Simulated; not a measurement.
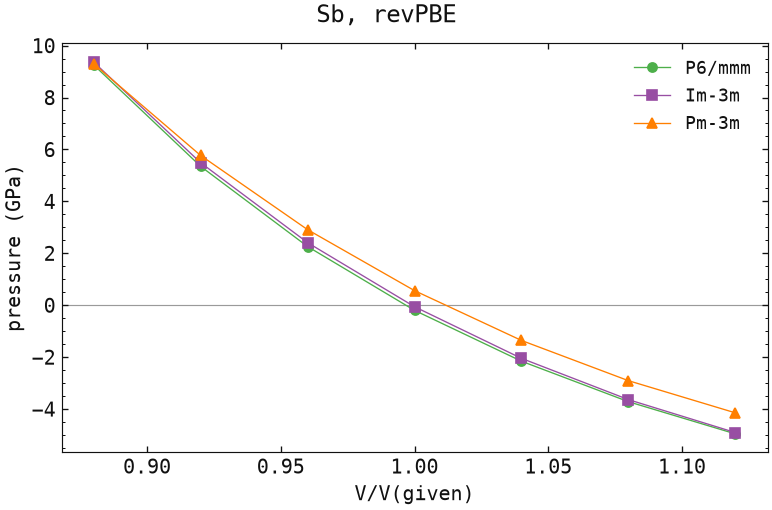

**Figure.** Pressure against V/V(given), with one curve for each structure, for Sb.

Settings that differ: P6/mmm: k mesh 8×8×11; Im-3m: k mesh 13×13×13; Pm-3m: k mesh 11×11×11; V(given) differs: P6/mmm 28.10 Å³/atom, Im-3m 27.69 Å³/atom, Pm-3m 30.45 Å³/atom.

The fitted equilibrium volumes, smallest first, are Im-3m 27.62, P6/mmm 27.94, Pm-3m 30.79 Å³/atom. The fitted bulk moduli, smallest first, are Pm-3m 50.1, Im-3m 55.1, P6/mmm 56.4 GPa. For P6/mmm, the pressure falls from 9.26 GPa at V/V(given) 0.88 to −4.96 GPa at 1.12, and changes sign near 1.00. For Im-3m, the pressure falls from 9.37 GPa at V/V(given) 0.88 to −4.91 GPa at 1.12, and changes sign near 1.00. For Pm-3m, the pressure falls from 9.30 GPa at V/V(given) 0.88 to −4.15 GPa at 1.12, and changes sign near 1.01.

How it was computed, with an electronic-structure code: plane-wave DFT, scalar-relativistic PAW made under PBE with cores redone for the functional, no dispersion; the given relaxed cell is scaled uniformly, energy at zero smearing counts from the unscaled cell, pressure at the given Fermi-Dirac smearing is positive in compression. Level: revPBE, no spin polarisation.

wave cutoff 420 eV; smearing width 0.1 eV.

Cost: 21 timed runs behind this (revPBE equation of state) took 0.4 to 5.1 s of wall time each (median 0.56 s), on 2 threads of Arm Neoverse V1 (where recorded). Some hosts were shared, and the program was a development build.
